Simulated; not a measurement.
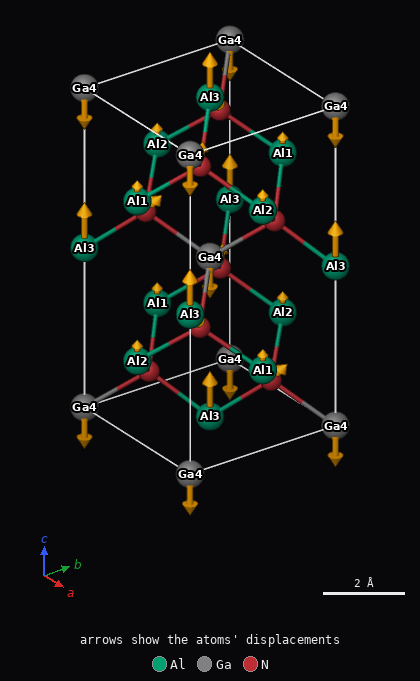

One vibrational mode of solid Al$_{3}$GaN$_{4}$ (a generated structure) at the zone centre. The orange arrows are the displacements of the atoms (eigenvector over the root of the mass), of arbitrary overall length and sign. Style: ball-and-stick. Shown: the conventional cell (2 times the calculation's cell), from a free direction. Lengths and directions refer to the drawn axes.

The calculation used DFT PBE, scalar-relativistic, plane waves, PAW.

Input
```yaml
crystal:
  lattice:
    - [-2.2195961797, 2.2195961797, 4.4373301342]
    - [2.2195961797, -2.2195961797, 4.4373301342]
    - [2.2195961797, 2.2195961797, -4.4373301342]
  atoms:
    - { symbol: Al, position: [0.75, 0.25, 0.5] }
    - { symbol: Al, position: [0.25, 0.75, 0.5] }
    - { symbol: Al, position: [0.5, 0.5, 0.0] }
    - { symbol: Ga, position: [0.0, 0.0, 0.0] }
    - { symbol: "N", position: [0.6150779247, 0.1289359626, 0.0] }
    - { symbol: "N", position: [0.1289359626, 0.6150779247, 0.0] }
    - { symbol: "N", position: [0.8710640374, 0.8710640374, 0.486141962] }
    - { symbol: "N", position: [0.3849220753, 0.3849220753, 0.513858038] }
basis:
  ecutwfc: 420
kpoints:
  mp_grid: { grid: [8, 8, 8] }
hamiltonian:
  xc: pbe
scf:
  occupations: { method: fixed }
output:
  eigenvalues: true
phonons:
  method: dfpt
  dielectric: true
  rigid_motions: translations
  eigenvectors: true
  qmesh: [2, 2, 2]
  temperatures: { t_max: 1000, t_step: 100 }
  qpath:
    path:
      - [[0.0, 0.0, 0.0], [0.0, 0.0, 0.5], [0.25, 0.25, 0.25], [0.0, 0.5, 0.0], [0.0, 0.0, 0.0], [0.5, 0.5, -0.5], [0.31255247, 0.68744753, -0.31255247]]
      - [[-0.31255247, 0.31255247, 0.31255247], [0.0, 0.0, 0.0]]
      - [[0.0, 0.0, 0.5], [-0.12510494, 0.12510494, 0.5]]
      - [[0.5, 0.5, -0.12510494], [0.5, 0.5, -0.5]]
    npoints: 8
```

Launched with:
```bash
dft run input.yaml --threads 4 --pin off --max-ram 8192MiB --backend cpu --events-out ev --progress --plain --runs-dir out
```

Frequencies are those without the non-analytic (LO–TO) term.

What mode is this, and where does it lie in the spectrum?

Answer. This is the B₂ mode at 7.75 THz, optical level 2 of 14, counted from below (close levels taken together), infrared- and Raman-active by symmetry. It mainly bends the Al–N, Ga–N bonds; the kinetic energy is shared as Ga 57 %, Al 33 %, N 10 %. Its infrared intensity is 0.58 (D/Å)²/amu.

Cost: the PBE phonon run behind this took 8.5 min of wall time on 4 threads of Intel Xeon Platinum 8488C (Sapphire Rapids), with a peak memory of 3 GiB. The host was shared with other jobs. The program was a development build.
